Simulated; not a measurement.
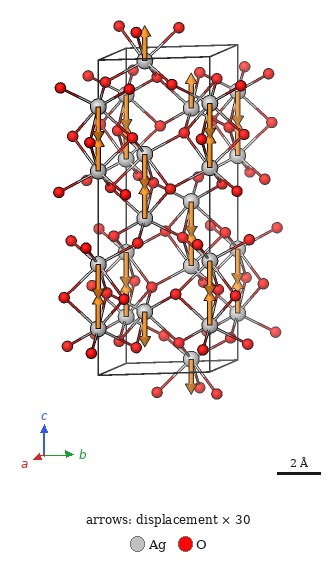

This is a relaxation of solid Ag$_{2}$O$_{3}$ (built on the Al2O3-167 type type). The starting structure is drawn; orange arrows show the displacements (the part carried along by the change of the cell is left out), magnified 30 times.

The picture is a ball-and-stick view of the conventional cell (3 times the calculation's cell), seen slightly off an axis. Lengths and directions refer to the drawn axes.

These are results of an electronic-structure code, DFT, PBEsol, plane waves, PAW, not measurements.

Input
```yaml
crystal:
  lattice:
    - [2.70509655, 1.56178822, 4.92272361]
    - [-2.70509655, 1.56178822, 4.92272361]
    - [0.0, -3.12357644, 4.92272361]
  atoms:
    - { symbol: Ag, position: [0.147904, 0.147904, 0.147904] }
    - { symbol: Ag, position: [0.352096, 0.352096, 0.352096] }
    - { symbol: Ag, position: [0.647904, 0.647904, 0.647904] }
    - { symbol: Ag, position: [0.852096, 0.852096, 0.852096] }
    - { symbol: O, position: [0.9438545, 0.5561455, 0.25] }
    - { symbol: O, position: [0.4438545, 0.75, 0.0561455] }
    - { symbol: O, position: [0.5561455, 0.25, 0.9438545] }
    - { symbol: O, position: [0.25, 0.9438545, 0.5561455] }
    - { symbol: O, position: [0.75, 0.0561455, 0.4438545] }
    - { symbol: O, position: [0.0561455, 0.4438545, 0.75] }
kpoints:
  mp_grid: { grid: [6, 6, 6] }
hamiltonian:
  xc: pbesol
scf:
  occupations: { method: fermi_dirac, width: 0.03 }
relax:
  f_tol: 0.01
  cell: {}
  max_steps: 120
```

Command:
```bash
dft run input.yaml --threads 4 --pin off --max-ram 4608MiB --backend cpu --events-out ev --progress --plain --runs-dir out
```

### Atoms of which element are displaced furthest, and by how much?

Silver: up to 0.056 Å, against 0.005 Å for oxygen.

### Describe the change and its energy.

The energy falls by 0.143 eV per cell of the calculation in 5 accepted moves (7 points after the start). Largest force component: 0.9 eV/Å at the start, 0.0002 eV/Å at the end. Pressure: −3.32 GPa at the start and 0.00 GPa at the end. At 2 points the geometry stayed and the basis and grid were re-selected for the new cell (energy shift of 9.2 meV per cell of the calculation at most each time). The largest moves relative to the cell, 0.056 Å, are those of Ag1, Ag2, Ag3 and Ag4. Ag2 goes along −c. By element the largest moves are Ag 0.056 Å, O 0.005 Å. The drawn cell changes as follows: a = b 5.410 → 5.379 Å (−0.6 %), c 14.768 → 14.638 Å (−0.9 %); the volume changes by −2.0 %. Some distances before and after: Ag1–Ag2 3.016 → 2.877 Å, Ag1–O5 2.240 → 2.183 Å, Ag1–O10 2.109 → 2.124 Å. Bond angles that change, for instance: O5–Ag4–O9 164.2° → 166.5°, Ag3–O9–Ag4 84.6° → 82.4°. The space group stays R-3c (No. 167).

Cost: the PBEsol relaxation behind this (10 atoms in its input) needed 71 s (wall time) on 4 threads of AMD EPYC (Zen 3), with a peak memory of 0.64 GiB. The host was shared, and the program was a development build.
